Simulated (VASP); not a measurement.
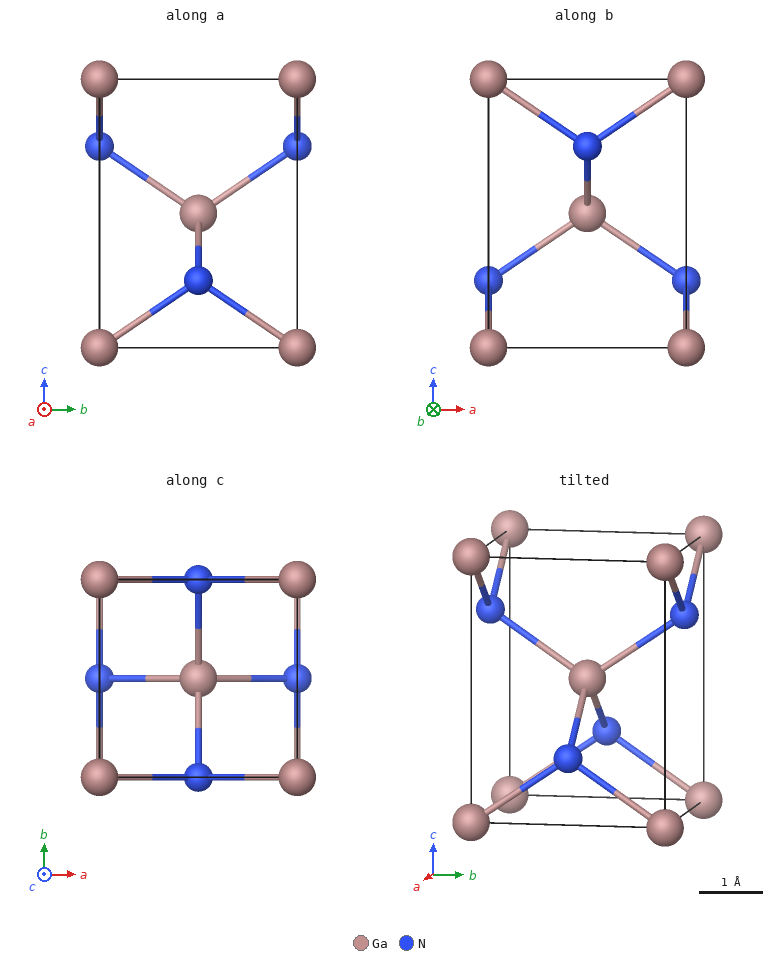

Ball-and-stick representation of a periodic structure, projected along the a axis, along the b axis, along the c axis and slightly off an axis. The lines enclose the conventional unit cell; boundary atoms appear with their images.

Lattice parameters: a = 3.180 Å, b = 3.180 Å, c = 4.318 Å, α = 90.00°, β = 90.00°, γ = 90.00°.

> From the views, write a table of Wyckoff sites.

Space group I-4m2 (No. 119).
| atom | site | x | y | z |
| --- | --- | --- | --- | --- |
| Ga | 2a | 0.0000 | 0.0000 | 0.0000 |
| N | 2c | 0.5000 | 0.0000 | 0.7500 |

The cell started as a structure type filled with these elements by a generator (whether the compound takes this form wasn't checked). The cell was then strained or its atoms displaced on purpose. A calculation with VASP used it as input.

At this level of theory the cell isn't at rest (compressed, at 10 GPa), so its distances can differ from those at equilibrium, the more so the softer the solid.

Cost: the r2SCAN single point behind this (2 atoms in its input) needed 1.7 min on one MPI rank of Intel Xeon Platinum 8488C. The command was `mpirun -np 1 vasp_std`. The host was shared with other jobs.
